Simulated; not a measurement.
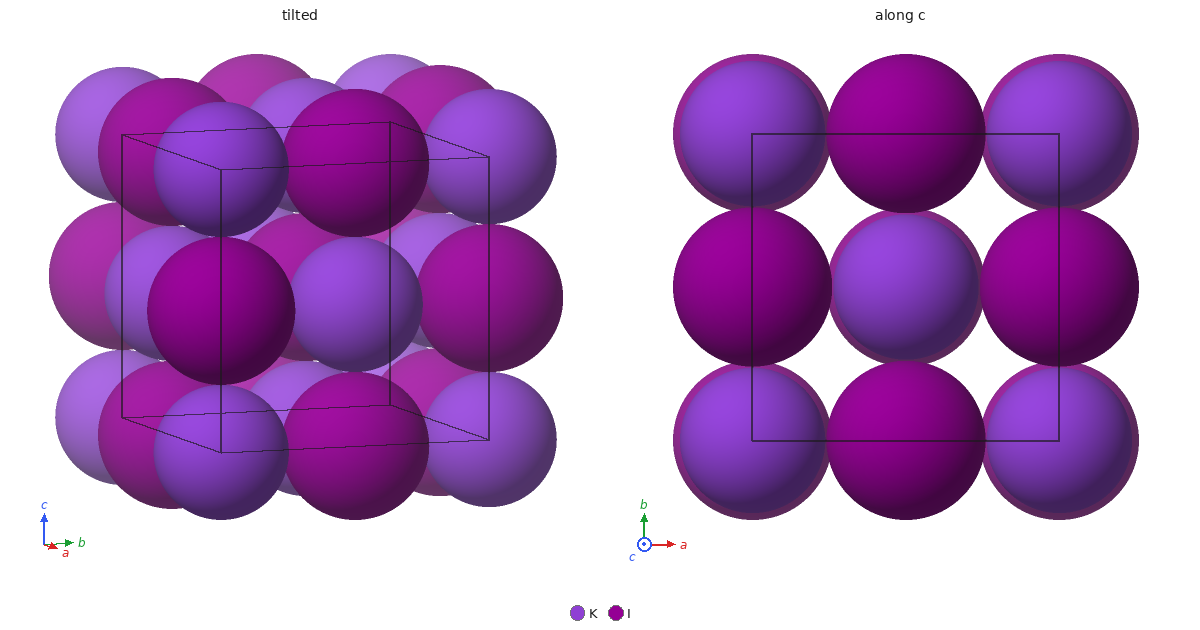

The crystal in a space-filling representation, seen slightly off an axis and along the c axis. The frame is the conventional unit cell; atoms at its boundary are shown with their periodic copies.

KI, rock salt (NaCl type), space group Fm-3m (No. 225), a = 7.089 Å, b = 7.089 Å, c = 7.089 Å, α = 90.00°, β = 90.00°, γ = 90.00°. It derives from a structure type filled with these elements by a generator (whether the compound takes this form wasn't checked). Earlier steps of the study, as a rule a relaxation of our own, may have changed the cell and positions, so they can lie some per cent off the listed ones. It was run through an electronic-structure code as a DFT input.

This one geometry was computed with an electronic-structure code (DFT, plane waves, PAW) at five levels of theory: HSE06, r2SCAN, PBE0, PBE and PBE with spin-orbit coupling. It was relaxed beforehand with r2SCAN.

How does the band gap change with the level of theory?

PBE with spin-orbit coupling: a gap of 3.62 eV, direct; PBE: a gap of 3.94 eV, direct; r2SCAN: a gap of 4.59 eV, direct; HSE06: a gap of 4.94 eV, direct; PBE0: a gap of 5.63 eV, direct.

Collect the results in a table.

| level | cutoff (eV) | k-mesh of the run's cell | gap (eV) | pressure (GPa) |
| --- | --- | --- | --- | --- |
| HSE06 | 420 | 4×4×4 | 4.94 | 0.3 |
| r2SCAN | 500 | 6×6×6 | 4.59 | 0.0 |
| PBE0 | 420 | 4×4×4 | 5.63 | 0.3 |
| PBE | 420 | 6×6×6 | 3.94 | 0.5 |
| PBE with spin-orbit coupling | 420 | 6×6×6 | 3.62 | 0.5 |

Gaps are taken on the k-mesh, the band path or extra points of each run.

Run times: 5 timed runs behind this (inputs of 2 atoms) needed 2.4 to 43 s of wall time each (median 7.8 s), on 2 threads of Arm Neoverse V1. For example: PBE band structure, 2.4 s; r2SCAN single point, 3.4 s; HSE06 single point, 36 s; PBE0 single point, 43 s. Launch command: `dft run input.yaml --threads 2 --pin off --max-ram 2211MiB --backend cpu --events-out ev --progress --plain --runs-dir out`. This isn't a like-for-like benchmark. The hosts were shared with other jobs. The program was a development build.
